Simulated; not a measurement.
System: Fe$_{2}$Co.

```cif
data_structure
_symmetry_space_group_name_H-M 'P 1'
_symmetry_Int_Tables_number 1
_cell_length_a 2.5105
_cell_length_b 2.5105
_cell_length_c 12.7621
_cell_angle_alpha 90.000
_cell_angle_beta 90.000
_cell_angle_gamma 120.000
_cell_volume 69.66
loop_
_atom_site_label
_atom_site_type_symbol
_atom_site_fract_x
_atom_site_fract_y
_atom_site_fract_z
_atom_site_occupancy
Fe1 Fe 0.33333 0.66667 0.08533 1
Fe2 Fe 0.33333 0.66667 0.41467 1
Fe3 Fe 0.66667 0.33333 0.58533 1
Fe4 Fe 0.66667 0.33333 0.91467 1
Co1 Co 0.33333 0.66667 0.75000 1
Co2 Co 0.66667 0.33333 0.25000 1
```

Space group P6₃/mmc; a structure generated by program, which may or may not match a known phase; spin-polarised.

These are results of DFT PBE, scalar-relativistic, plane waves, PAW, not measurements.

**What will maps of the valence pseudo-density, electron localisation function and spin density show?**

Fe–Fe (2.51 Å): the density is about 0.33 e/Å³ at the midpoint; the ELF is about 0.25 at the midpoint; no localised pair shows between them.
Co–Co (2.51 Å): ρ is about 0.32 e/Å³ halfway; the ELF is about 0.25 at the midpoint; no localised pair shows between them.
The largest spin moments sit on Fe: +2.5 μB (×4); Co: +1.7 μB (×2) in one cell of 6 atoms: parallel main moments (a ferromagnetic arrangement) in this solution. The cell of the calculation (6 atoms) carries 13.4 μB of net spin moment.

**Does the calculation give a band gap?**

It is gapless in this calculation (a metal or semimetal).

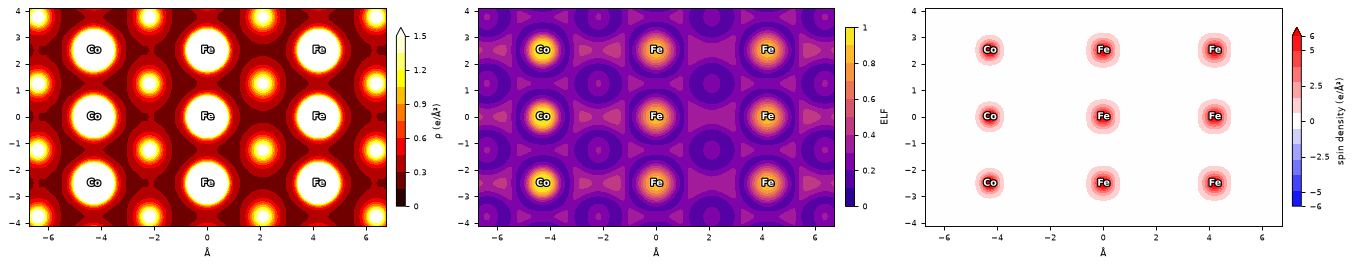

Computed valence pseudo-density, electron localisation function and spin density on the (11̄0) plane of the conventional cell, in this order. Atoms just off the plane (Fe, 0.7 Å away and Co, 0.7 Å away) can leave unmarked features too.

In a PAW calculation such maps are meaningful between the atoms, not at the nuclei.

Cost: the PBE cell relaxation behind this (6 atoms in its input) took 4.5 min on one thread of Intel Xeon 6975P-C (Granite Rapids), with a peak memory of 1 GiB. Launch command: `dft run input.yaml --threads 1 --pin off --max-ram 2560MiB --backend cpu --events-out ev --progress --plain --runs-dir out`. The host was shared with other jobs. The program was a development build.
